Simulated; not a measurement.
System: KScO2, space group R-3m, 4 atoms in the primitive cell, relaxed with r2SCAN; a = 3.213 Å, c = 18.315 Å (hexagonal axes). Starting point: PBE, built-in PAW set, no spin polarisation, no spin-orbit coupling, 6×6×6 k mesh, 420 eV cutoff, fixed occupations. Many-body step: G0W0 with empty bands 88, screening cutoff 80 eV and frequency treatment contour deformation.

In PBE the smallest gap over these k points is 3.68 eV, with direct gaps of 4.16 eV at F, 4.71 eV at Γ and 5.09 eV at L.

> What does G0W0 give?

Over the k points computed, the smallest gap goes from 3.68 eV in PBE (Γ to F) to 5.70 eV in G0W0 (Γ to F), a change of +2.02 eV (+55 %). Counted from the valence top, the lowest empty level moves by +2.02 eV at F, +1.31 eV at Γ and +2.31 eV at L; over all 32 points computed the shifts run from +1.31 to +2.60 eV: a spread of 1.29 eV on a mean of 2.25 eV, so one scissor shift doesn't describe them. The top filled level also moves against the valence top, by −0.17 eV at (0.17, −0.50, −0.17). The quasiparticle weight (renormalisation factor) lies between 0.75 and 0.84 for the top filled and first empty levels.

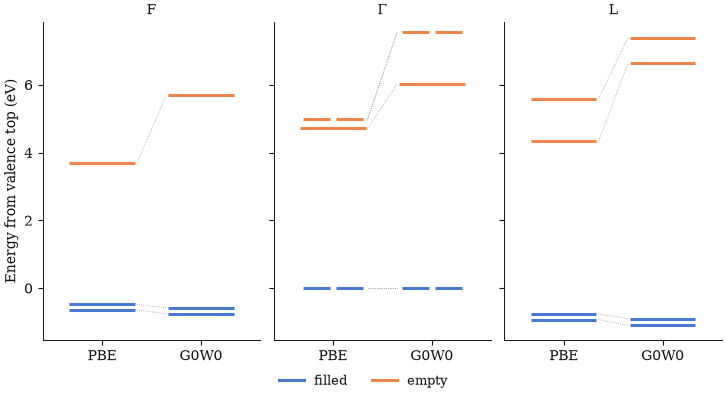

Levels at F, Γ and L in PBE and in G0W0, each set counted from its own valence top. Degenerate partners of corrected states are drawn at the same energy. In reduced coordinates of the cell that was run, F is (0.5, 0.5, 0) and L is (0.5, 0, 0).

| k point | PBE direct gap (eV) | G0W0 direct gap (eV) |
| --- | --- | --- |
| F | 4.16 | 6.28 |
| Γ | 4.71 | 6.02 |
| L | 5.09 | 7.53 |

The k mesh is thin for GW. The cell was built from a prototype, and whether it is the stable form of this composition wasn't checked. Bands, cutoffs and mesh are finite, so these values aren't at the basis limit.

Timing: the run behind this (4 atoms in its input) took 5.7 min (wall time) on 2 threads of Arm Neoverse V1, with a peak memory of 0.46 GiB. Launch command: `dft run input.yaml --threads 2 --pin off --max-ram 3686MiB --backend cpu --events-out ev --progress --plain --runs-dir out`. The host was shared, so the time is rough. The program was a development build.
